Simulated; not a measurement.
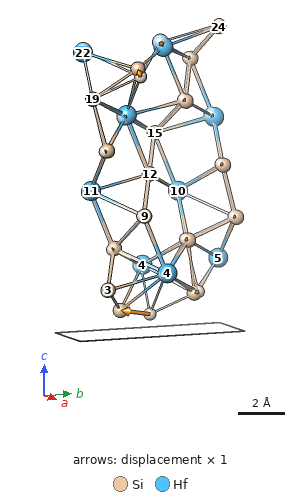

A relaxation of a slab of composition HfSi$_{2}$ (cut from the Cmcm phase). The starting structure is drawn faded, the final one solid; orange arrows show the displacements, at their true length.

The picture is a ball-and-stick view of the cell of the calculation, outlined in the plane, without the vacuum (origin shifted), seen slightly off an axis.

The slab is the (0 2 1) face of HfSi2.

The calculation used an electronic-structure code, DFT PBE, scalar-relativistic, plane waves, PAW. Settings: plane-wave cutoff 420 eV; k-point mesh 10 × 5 × 1; occupations gaussian; smearing width 0.1 eV; no spin polarisation; dipole correction; atoms relaxed in a fixed cell; force threshold 0.02 eV/Å; at most 60 steps.

> What did the optimiser do to the structure, and how much energy did it gain?

The largest move relative to the structure's centre is that of a Si atom, 1.39 Å at 81° to the normal (+c side). Largest moves by element: Si 1.39 Å, Hf 0.26 Å. The lattice vectors keep their values. Among the contacts that change: Si–Si 2.419 → 3.477 Å, Si–Si 3.402 → 2.439 Å, Si–Si 3.389 → 2.772 Å, Hf–Si 2.701 → 3.022 Å. Bond angles that change, for instance: Si–Hf–Si 131.1° → 147.8°, Si–Hf–Si 76.5° → 90.5°, Si–Hf–Si 76.5° → 90.5°. The energy falls by 0.956 eV per cell of the calculation in 12 accepted moves (15 points after the start). The largest force component goes from 1.2 to 0.0051 eV/Å. The line search rejected the trial steps at points 12, 14 of the run, counted from 0. 1 step only repeated the SCF at the same geometry.

The PBE relaxation behind this (24 atoms in its input) took 28 min (wall time) on 8 threads of Arm Neoverse V1, with a peak memory of 6.1 GiB. The command was `dft run input.yaml --threads 8 --pin off --max-ram 15360MiB --backend cpu --events-out ev --progress --plain --runs-dir out`. The host was shared, so the time is rough. The program was a development build.
